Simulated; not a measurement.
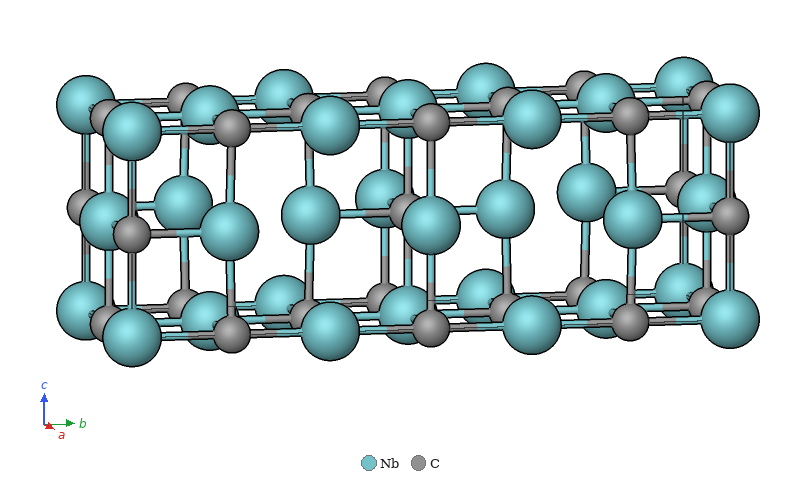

We look at a ball-and-stick model of the crystal slightly off an axis. The conventional unit cell is drawn as a box. Cell: a = 4.43 Å, b = 13.23 Å, c = 4.48 Å, α = 90.00°, β = 90.00°, γ = 90.00°.

It derives from a random cell made by a generator, so it need not be a real form of the compound. Earlier steps of the study, as a rule a relaxation of our own, may have changed the cell and positions, so they can lie some per cent off the listed ones. A calculation with the program used it as input.

**Describe the crystal.**

The formula is Nb3C2. The space group is Cmmm (No. 65); the lattice is base-centred orthorhombic. The cell comprises 4 formula units: 12 Nb, 8 C. Each C atom is coordinated by six Nb in an octahedral arrangement at about 2.2 Å. Some metal-metal contacts may not be counted. The coordination, counted out to bonding distance, is Nb 3 to 6 (mean 4.0). Some metal-metal contacts may not be counted. The bonds build a three-dimensional framework.

Results below were computed with an electronic-structure code, DFT PBE, scalar-relativistic, plane waves, PAW; the settings were a 420 eV plane-wave basis, k-points about 0.18 Å⁻¹ apart, Gaussian smearing of 0.1 eV, no spin polarisation.

**What does the calculation say: metal or gapped?**

No gap: in this calculation bands cross the Fermi level.

**List the Bader charges.**

Nb +0.94 to +1.78 e; C -1.84 to -1.77 e.

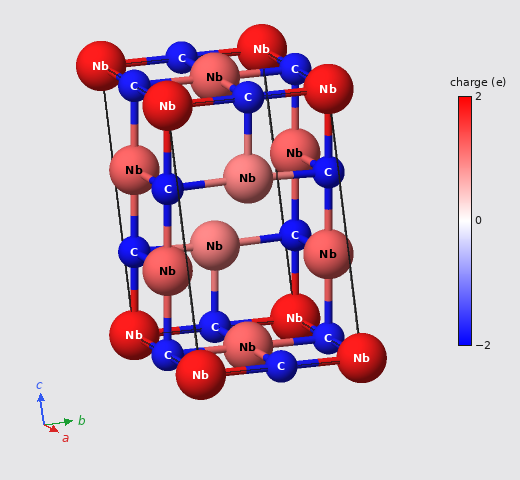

The atoms coloured by those charges. The run's cell of 10 atoms is drawn in a reduced setting, so axes and origin can differ from the first picture.

**Is the structure relaxed at this level of theory?**

Yes. All forces vanish to within 0.01 eV/Å. The pressure is 0.0 GPa, close to zero.

Run time: the PBE single point behind this (10 atoms in its input) took 4.2 min of wall time on one thread of Intel Xeon Platinum 8488C (Sapphire Rapids), with a peak memory of 1.7 GiB. Command: `dft run input.yaml --threads 1 --pin off --max-ram 2560MiB --backend cpu --events-out ev --progress --plain --runs-dir out`. The host was shared, and the program was a development build.
